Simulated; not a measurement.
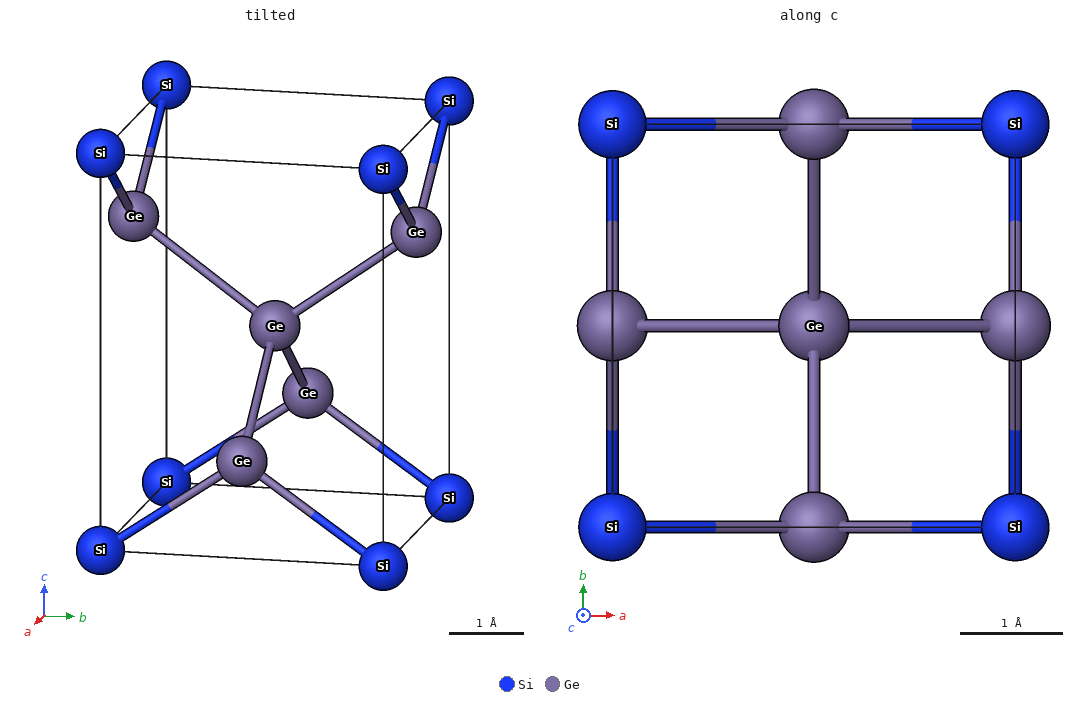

Ball-and-stick model, viewed slightly off an axis and along the c axis. The lines enclose the conventional unit cell; boundary atoms appear with their images.

SiGe$_{3}$, space group P-4m2 (No. 115), a = 3.970 Å, b = 3.970 Å, c = 5.594 Å, α = 90.00°, β = 90.00°, γ = 90.00°. The cell started as a structure type filled with these elements by a generator (whether the compound takes this form wasn't checked). Earlier steps of the study may have refined or changed the cell and positions. It was run through an electronic-structure code as a DFT input.

This one geometry was computed with an electronic-structure code (DFT, plane waves, PAW) at five levels of theory: HSE06, PBE0, PBE with spin-orbit coupling, PBE and r2SCAN. It was relaxed beforehand with r2SCAN.

> Which level gives the highest pressure at this volume, and what does that say about its equilibrium volume?

Highest: PBE with spin-orbit coupling (2.6 GPa) and PBE (2.6 GPa), which points to the largest equilibrium volume. Lowest, with the smallest volume: HSE06 (0.4 GPa), PBE0 (0.2 GPa) and r2SCAN (0.0 GPa). Levels within 0.5 GPa of each other can't be told apart.

> How does the band gap change with the level of theory?

PBE with spin-orbit coupling: a gap of 0.21 eV, indirect; PBE: a gap of 0.29 eV, indirect; r2SCAN: a gap of 0.57 eV, indirect; HSE06: a gap of 0.95 eV, indirect; PBE0: a gap of 1.54 eV, indirect.

> Collect the results in a table.

| level | cutoff (eV) | k-mesh of the run's cell | gap (eV) | pressure (GPa) |
| --- | --- | --- | --- | --- |
| HSE06 | 420 | 4×4×4 | 0.95 | 0.4 |
| PBE0 | 420 | 4×4×4 | 1.54 | 0.2 |
| PBE with spin-orbit coupling | 420 | 6×6×6 | 0.21 | 2.6 |
| PBE | 420 | 6×6×6 | 0.29 | 2.6 |
| r2SCAN | 500 | 6×6×6 | 0.57 | 0.0 |

Gaps are taken on the k-mesh, the band path or extra points of each run.

Run times: 5 timed runs behind this (inputs of 4 atoms) took 3.7 to 49 s of wall time each (median 11 s), on 2 threads (processor not recorded). For example: PBE band structure, 3.7 s; r2SCAN single point, 5 s; PBE0 single point, 46 s; HSE06 single point, 49 s. This isn't a like-for-like benchmark. The program was a development build.
